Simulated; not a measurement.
## Electronic structure of PtI4 in real space

Input file:

```
crystal:
  lattice:
    - [7.8327596817, 0.0, 0.0]
    - [0.0, 7.8327596817, 0.0]
    - [0.0, 0.0, 6.5856205928]
  atoms:
    - { symbol: Pt, position: [0.5, 0.5, 0.5] }
    - { symbol: Pt, position: [0.0, 0.0, 0.0] }
    - { symbol: I, position: [0.8157030479, 0.2813009281, 0.0] }
    - { symbol: I, position: [0.7813009281, 0.3157030479, 0.5] }
    - { symbol: I, position: [0.2186990719, 0.6842969521, 0.5] }
    - { symbol: I, position: [0.7186990719, 0.8157030479, 0.0] }
    - { symbol: I, position: [0.3157030479, 0.2186990719, 0.5] }
    - { symbol: I, position: [0.6842969521, 0.7813009281, 0.5] }
    - { symbol: I, position: [0.1842969521, 0.7186990719, 0.0] }
    - { symbol: I, position: [0.2813009281, 0.1842969521, 0.0] }
basis:
  ecutwfc: 420
kpoints:
  mp_grid: { grid: [4, 4, 6] }
hamiltonian:
  xc: pbe
scf:
  occupations: { method: gaussian, width: 0.1 }
output:
  forces: true
  stress: true
  eigenvalues: true
  write_density: true
  write_potential: true
  elf: true
  volumetric_format: npy
relax:
  adjacent_minimum: "off"
  f_tol: 0.001
  max_steps: 60
  cell: { stress_tol: 0.01 }
```

Run with:

```sh
dft run input.yaml --threads 3 --pin off --max-ram 7680MiB --backend cpu --events-out ev --progress --plain --runs-dir out
```

Below, planes, directions and counts refer to the conventional cell (a = 7.83 Å, b = 7.83 Å, c = 6.59 Å, α = 90.00°, β = 90.00°, γ = 90.00°).

The fields are those of the relaxed geometry.

Space group P4/mnc; a cell that goes back to a database of computed crystals (as listed there, or changed since), not necessarily the ambient phase; a generated structure, not necessarily the stable one.

Method: DFT PBE, scalar-relativistic, plane waves, PAW.

The density is the valence pseudo-density of a PAW calculation; it isn't the true density close to the nuclei.

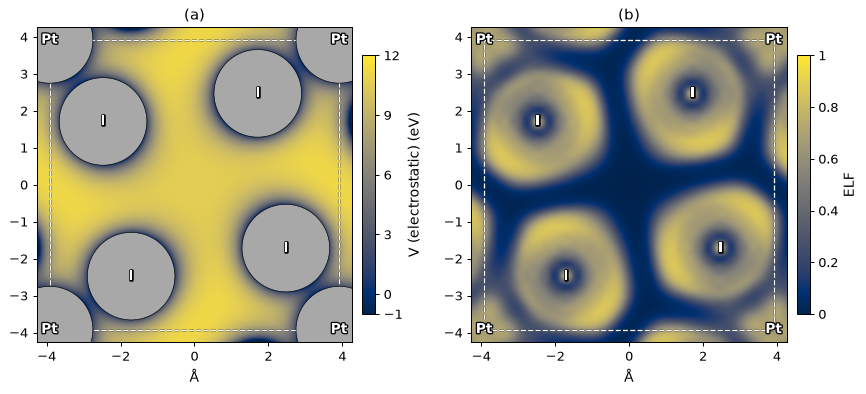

Figure 1. (a) electrostatic potential (local pseudopotential plus Hartree) felt by an electron; (b) ELF on the (001) plane of the conventional cell. Grey discs cover the atomic cores in the potential map.

Question: What do the fields say about this system?

Answer: The plane passes through Pt and I nuclei. Pt–I (2.63 Å): the ELF is about 0.50 at the midpoint. The features right at Pt lie inside the PAW spheres, where the map follows smoothed inner orbitals and isn't to be read closely. Outside the cores the potential energy rises away from the atoms and is highest about 2.2 Å from the nearest atoms; its zero is arbitrary.

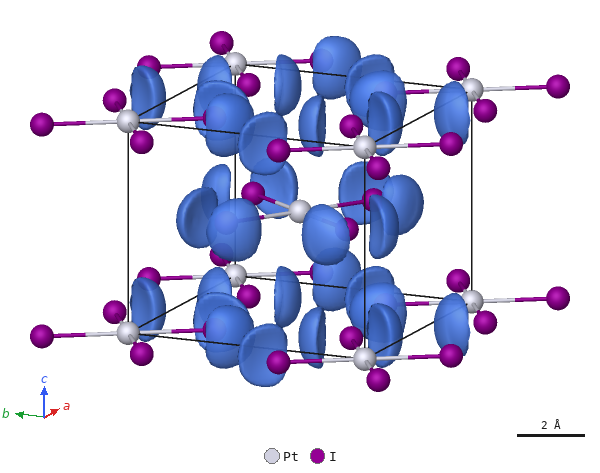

Figure 2. Isosurface of the ELF at 0.75 (blue), seen at an oblique angle. Only the valence region is drawn (cores and ρ < 0.01 e/Å³ removed). Sticks mark near contacts.

Question: Describe the localisation domains.

Answer: The surface consists of 16 lobes on I, pointing away from the bonds (lone pairs, which may merge into one lobe), counted in one cell of 10 atoms. Any copies at cell faces, edges or corners count once.

Question: Does the calculation give a band gap?

Answer: It has no gap at the Fermi level in this calculation; for some compounds with open d or f shells that is a failure of the functional, or of the magnetic order tried, and not a property.

Cost: the PBE cell relaxation behind this (10 atoms in its input) took 52 s of wall time on 3 threads of Arm Neoverse V1, with a peak memory of 1.3 GiB. The host was shared with other jobs. The program was a development build.
